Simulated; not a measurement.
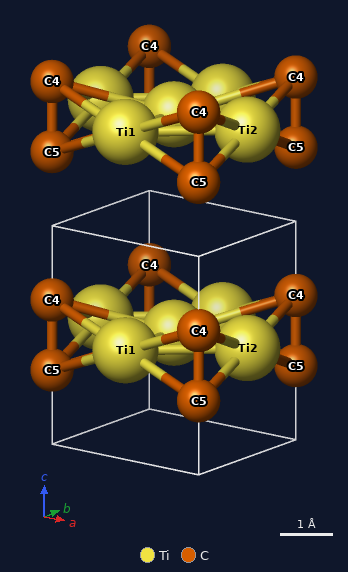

Solid Ti₃C₂ (a generated structure, set up in P6/mmm), before the relaxation. A ball-and-stick model of the cell of the calculation, repeated 1 × 1 × 2 with one cell outlined, seen slightly off an axis.

These are results of DFT PBE, scalar-relativistic, plane waves, PAW, not measurements.

Input
```yaml
crystal:
  lattice:
    - [4.7217094487, 0.0, 0.0]
    - [-2.3608547243, 4.0891203319, 0.0]
    - [0.0, 0.0, 4.2526006779]
  atoms:
    - { symbol: Ti, position: [0.5, 0.0, 0.5] }
    - { symbol: Ti, position: [0.0, 0.5, 0.5] }
    - { symbol: Ti, position: [0.5, 0.5, 0.5] }
    - { symbol: C, position: [0.0, 0.0, 0.6604333808] }
    - { symbol: C, position: [0.0, 0.0, 0.3395666192] }
basis:
  ecutwfc: 420
kpoints:
  mp_grid: { grid: [12, 12, 10] }
hamiltonian:
  xc: pbe
scf:
  occupations: { method: gaussian, width: 0.1 }
output:
  forces: true
  stress: true
  eigenvalues: true
  write_density: true
  write_potential: true
  elf: true
  volumetric_format: npy
relax:
  adjacent_minimum: "off"
  f_tol: 0.01
  max_steps: 80
  cell: { stress_tol: 0.05 }
```

Launched with:
```bash
dft run input.yaml --threads 1 --pin off --max-ram 2560MiB --backend cpu --events-out ev --progress --plain --runs-dir out
```

> Predict the outcome.

Over 4 accepted moves (6 points after the start) the energy falls by 2.1 meV per cell of the calculation. The largest force component goes from 0.024 to 0.0037 eV/Å. The pressure goes from −0.63 to 0.01 GPa. The line search rejected the trial step at point 3 of the run, counted from 0. The SCF was repeated once at an unchanged geometry on a basis and grid sized afresh for the cell, which shifted the energy by 0.3 meV per cell of the calculation at most. The atoms keep their places relative to the cell (all moves are under 0.005 Å). Cell: a = b 4.722 → 4.701 Å (−0.4 %), c 4.253 → 4.275 Å (+0.5 %). Volume −0.4 %. Among the contacts that change: Ti1–Ti2 2.361 → 2.351 Å, Ti1–C4 2.457 → 2.448 Å, C4–C5 1.365 → 1.371 Å. The space group stays P6/mmm (No. 191).

The structure at the end:

```xyz
5
Lattice="4.7010 0.0000 0.0000 -2.3505 4.0712 0.0000 0.0000 0.0000 4.2749" Properties=species:S:1:pos:R:3 pbc="T T T"
Ti    2.3505    0.0000    2.1374
Ti   -1.1753    2.0356    2.1374
Ti    1.1753    2.0356    2.1374
C     0.0000    0.0000    2.8229
C     0.0000    0.0000    1.4520
```

Limits of the set-up: without a dispersion correction the spacing of layers or molecules that only dispersion holds together is unreliable.

Cost: the PBE cell relaxation behind this (5 atoms in its input) took 44 s of wall time on one thread of AMD EPYC 9R45 (Zen 5), with a peak memory of 0.54 GiB. The host was shared with other jobs. The program was a development build.
